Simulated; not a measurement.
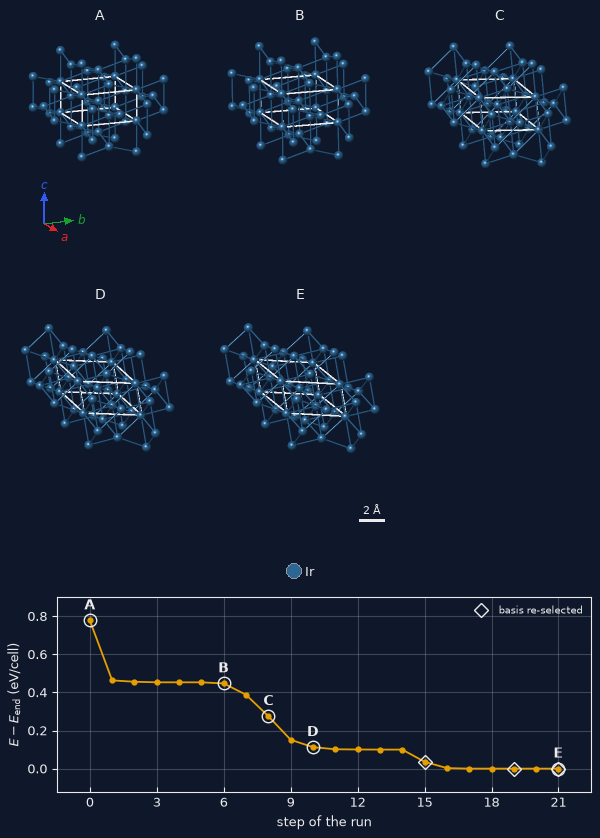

Frames of a relaxation of crystalline Ir (a generated structure, set up in I4_1/amd), marked on the history of the run. The picture is a ball-and-stick view of the conventional cell (2 times the calculation's cell), seen slightly off an axis. Lengths and directions refer to the drawn axes.

Phase: beta-Sn type.

Method: DFT, RPBE, plane waves (420 eV) with PAW, scalar-relativistic.

Input
```yaml
crystal:
  lattice:
    - [-2.3872555793, 2.3872555793, 1.3034415463]
    - [2.3872555793, -2.3872555793, 1.3034415463]
    - [2.3872555793, 2.3872555793, -1.3034415463]
  atoms:
    - { symbol: Ir, position: [0.0, 0.0, 0.0] }
    - { symbol: Ir, position: [0.75, 0.25, 0.5] }
hamiltonian:
  xc: rpbe
  pseudopotentials:
    kind: paw
    paw:
      Ir: "pseudopotentials/Ir.paw"
basis:
  ecutwfc: 420
  fft_grid_basis: typed
kpoints:
  mp_grid: { grid: [14, 14, 9], shift: [0, 0, 0] }
magnetization:
  spin_polarized: false
scf:
  occupations: { method: fermi_dirac, width: 0.1 }
relax:
  max_steps: 60
  f_tol: 0.01
  cell: {}
```

Command:
```bash
dft run input.yaml --threads 2 --pin off --max-ram 5120MiB --backend cpu --events-out ev --progress --plain --runs-dir out
```

Question: Describe the path.

Answer: The largest moves relative to the cell, 0.15 Å, are those of Ir1 and Ir2. Ir1 goes along [1 −1 0]. The drawn cell changes as follows: a = b 4.775 → 5.071 Å (+6.2 %), c 2.607 → 2.693 Å (+3.3 %), α 90.0° → 105.4°, β 90.0° → 105.4°, γ 90.0° → 80.9°; the volume changes by +7.8 %. Some distances before and after: Ir1–Ir2 3.086 → 2.625 Å, Ir1–Ir2 (another image) 2.475 → 2.655 Å, Ir1–Ir2 (another image) 2.475 → 2.625 Å, Ir1–Ir1 2.607 → 2.693 Å. Among the angles between lasting bonds that change: Ir2–Ir1–Ir2 94.0° → 118.3°, Ir1–Ir1–Ir2 105.3° → 120.9°, Ir1–Ir1–Ir2 74.7° → 59.1°. The space group (tolerance 0.01 Å) goes from I4_1/amd (No. 141) to Cmcm (No. 63). The energy falls by 0.778 eV per cell of the calculation in 18 accepted moves (21 points after the start). Largest force component: 0.0032 eV/Å at the start, under 0.0001 eV/Å at the end. Pressure: 33.31 GPa at the start and 0.00 GPa at the end. The SCF was repeated 3 times at an unchanged geometry on a basis and grid sized afresh for the cell, which shifted the energy by 63.7 meV per cell of the calculation at most. Cost: 98 s on 2 threads of Intel(R) Xeon(R) 6975P-C (Granite Rapids), on a shared host, peak memory 0.67 GiB. Energy changes below include the shifts from bases selected anew. From step 0 to 6: volume +10.9 %, energy −0.331 eV per cell of the calculation. From step 6 to 8: Ir atoms move most (0.06 Å), volume −1.3 %, energy −0.172 eV per cell of the calculation. From step 8 to 10: Ir atoms move most (0.07 Å), volume −2.9 %, energy −0.163 eV per cell of the calculation. From step 10 to 21: Ir atoms move most (0.02 Å), volume +1.5 %, energy −0.113 eV per cell of the calculation.

```tsv
step	E − E(0), meV/atom	largest force component, eV/Å	pressure, GPa	volume, Å³/atom	note
0	0.00	0.0032	33.31	14.857	
1	-157.28	0.0001	-1.36	16.512	
2	-160.86	0.0003	-0.36	16.459	
3	-162.32	0.0005	0.30	16.436	
4	-162.33	0.0005	0.07	16.451	
5	-162.40	0.0037	-0.01	16.457	
6	-165.27	0.0143	-0.41	16.473	
7	-195.04	0.1053	-1.82	16.472	
8	-251.23	0.2057	-1.15	16.261	
9	-313.15	0.1764	1.97	15.921	
10	-332.53	0.1310	2.44	15.783	
11	-338.03	0.0416	-0.46	15.928	
12	-338.65	0.0107	0.04	15.903	
13	-338.91	0.0065	0.01	15.893	
14	-338.92	0.0007	-0.02	15.899	
15	-370.78	0.0030	3.18	15.899	same geometry, new basis
16	-387.48	0.0211	1.39	15.947	
17	-388.82	0.0075	0.07	16.010	
18	-388.82	0.0020	0.01	16.017	
19	-388.85	0.0022	0.00	16.017	same geometry, new basis
20	-388.85	0.0000	0.00	16.017	
21	-388.85	0.0000	0.00	16.017	same geometry, new basis
```
